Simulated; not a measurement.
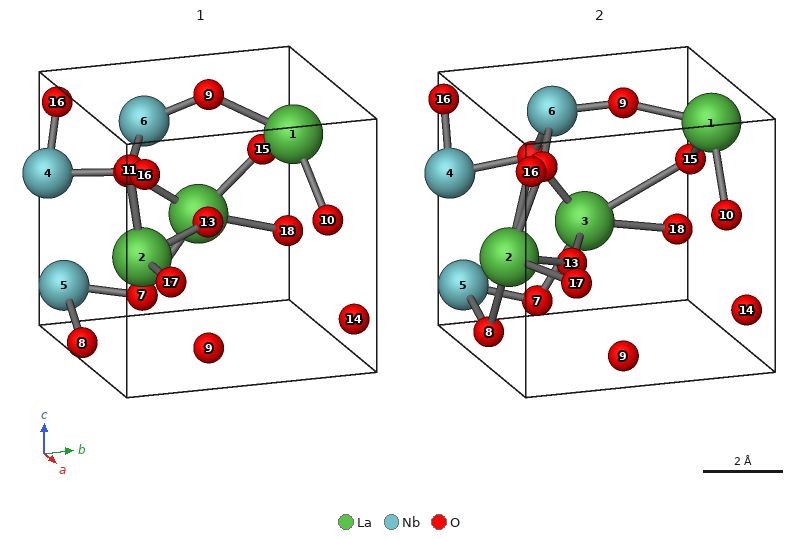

Two geometries of an amorphous cell of composition LaNbO4 (coarse preliminary run), drawn at one scale. One is the start of a relaxation, the other its converged end. Style: ball-and-stick. Shown: the cell of the calculation (origin shifted), from a free direction.

The calculation used DFT PBEsol, scalar-relativistic, plane waves, PAW. Set-up: plane-wave cutoff 420 eV; k-point mesh 1 × 1 × 1; occupations gaussian; smearing width 0.05 eV; no spin polarisation; cell relaxed at fixed shape; force threshold 0.05 eV/Å; at most 45 steps.

**Which one is relaxed?**

Structure 2 is the relaxed one. An O atom moves most relative to the cell: 1.45 Å along [−1 −2 −3]. By element the largest moves are O 1.45 Å, La 0.80 Å, Nb 0.35 Å. The drawn cell changes as follows: a = b = c 6.719 → 6.710 Å (−0.1 %); the volume changes by −0.4 %. Among the contacts that change: La–O 3.956 → 2.586 Å, La–O 2.354 → 3.182 Å, La–O 3.307 → 2.631 Å, La–O 2.252 → 2.876 Å. New near contacts form: La–O (3.31 → 2.63 Å), La–O (3.96 → 2.59 Å). Among the angles between lasting bonds that change: La–O–Nb 125.8° → 160.7°, La–O–Nb 103.6° → 76.8°, O–La–O 90.6° → 114.9°. Over 14 accepted moves (17 points after the start) the energy falls by 2.124 eV per cell of the calculation. The largest force component goes from 1.3 to 0.022 eV/Å. The pressure goes from −0.93 to −0.03 GPa. The line search rejected the trial steps at points 9, 15 of the run, counted from 0. At 1 point the geometry stayed and the basis and grid were re-selected for the new cell (energy shift of 22.2 meV per cell of the calculation at most each time). The run took 15 s on 8 threads of Arm Neoverse V2, on a shared host, peak memory 0.46 GiB.

Limits of the set-up: the periodic images lie only 6.7 Å apart, so the values are limited by the cell's size.
